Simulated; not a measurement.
System: F on a slab of content GdZn.

Structure:
```xyz
4
Lattice="3.6115 0.0000 0.0000 0.0000 3.6115 0.0000 0.0000 0.0000 22.4173" Properties=species:S:1:pos:R:3 pbc="T T T"
Zn    1.8057    1.8057    8.5000
Gd    0.0000    0.0000   10.3057
Zn    1.8057    1.8057   12.1843
Gd    0.0000    0.0000   13.8490
```

Method: adsorption at several starting sites on a slab cut from the named crystal, one adsorbate a surface cell, the lower planes held, the adsorption energy counts from the clean slab and the free, spin-polarised adsorbate, negative where bound, plane waves with PAW datasets, Γ-centred k mesh. Level: PBE+U, collinear spin. Hubbard U_eff: Gd f 6 eV.

- crystal formula: GdZn
- crystal space group number: 221
- Miller index h: 1
- Miller index k: 0
- Miller index l: 0
- top plane: Gd
- bottom plane: Zn
- planes: 4
- surface cell: (1, 1)
- slab thickness as cut: 5.42 Å
- vacuum: 17 Å
- surface area: 13.04 Å²
- wave cutoff: 420 eV
- k mesh: 7×7×1
- occupations: Gaussian
- smearing width: 0.1 eV
- boundary: dipole corrected
- magnetic start: parallel
- adsorbate: F

Sites are named by a rule of distances and placed in fractions of the cell vectors a and b; the slab's top layers relax too; key: 1 = top site at (0.00, 0.00); 2 = bridge site at (0.00, 0.50).

Predict the adsorption energy of each starting site.

Among these starts the lowest is no. 2, at −6.560 eV; no. 1 is 0.815 eV higher.

```tsv
starting site	adsorption energy (eV)	height over highest slab atom (Å)	dipole change (e Å)
no. 1	-5.745	1.984	-0.269
no. 2	-6.560	1.327	-0.026
```

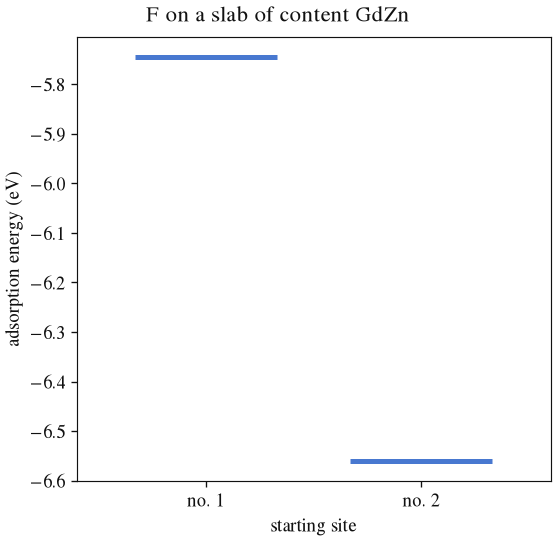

Caveats: bands overlap; no spin-orbit coupling, which matters for these elements; state may not be the lowest; xc potential rough in thin density.

Cost: 3 timed runs behind this (PBE+U relaxation; inputs of 4 to 5 atoms) needed 19 to 54 s of wall time each, on 4 threads of Intel Xeon Platinum 8488C (Sapphire Rapids). Launch command: `dft run input.yaml --threads 4 --pin off --max-ram 10240MiB --backend cpu --events-out ev --progress --plain --runs-dir out`. The hosts were shared, so the times are rough. The program was a development build.
